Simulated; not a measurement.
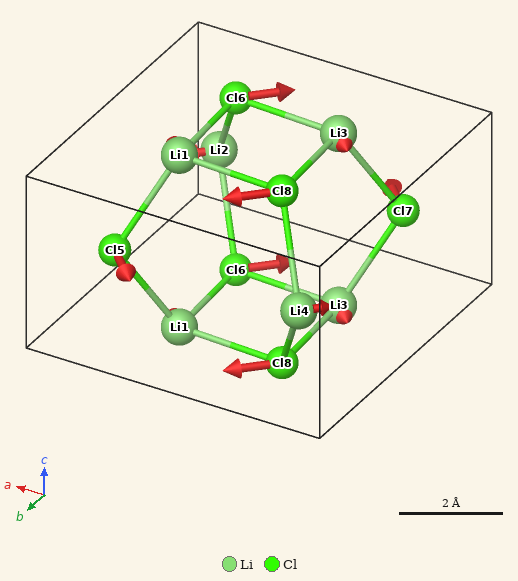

Normal modes of a crystal of LiCl (a generated structure), space group P4₂/mnm (No. 136), at the zone centre. The optical levels lie at 38, 67 (×2), 111, 135, 146, 147 (×2), 205, 246, 259, 287 (×2), 317, 320 (×2), 333, 334, 344 (×2), 395 cm⁻¹. One mode is drawn. Displacements are drawn as red arrows; their common scale and sign are arbitrary. The picture is a ball-and-stick view of the cell of the calculation, seen from a free direction.

Level of theory: DFT PBE, scalar-relativistic, plane waves, PAW. Set-up: plane-wave cutoff 420 eV; k-point mesh 4 × 4 × 6; occupations fixed; no spin polarisation.

Frequencies are those without the non-analytic (LO–TO) term.

Q: To which level does it belong?

A: The level at 146 cm⁻¹. This is the A₂g mode, optical level 5 of 16, counted from below, silent by symmetry (neither infrared- nor Raman-active). Atoms of one kind move against one another, with no net shift of any sublattice; it mainly bends the Cl–Li bonds; the kinetic energy is shared as Cl 97 %, Li 3 %.

Run time: the PBE phonon run behind this took 5.3 min on one thread of Arm Neoverse V1, with a peak memory of 1.2 GiB. Command: `dft run input.yaml --threads 1 --pin off --max-ram 2560MiB --backend cpu --events-out ev --progress --plain --runs-dir out`. The host was shared, and the program was a development build.
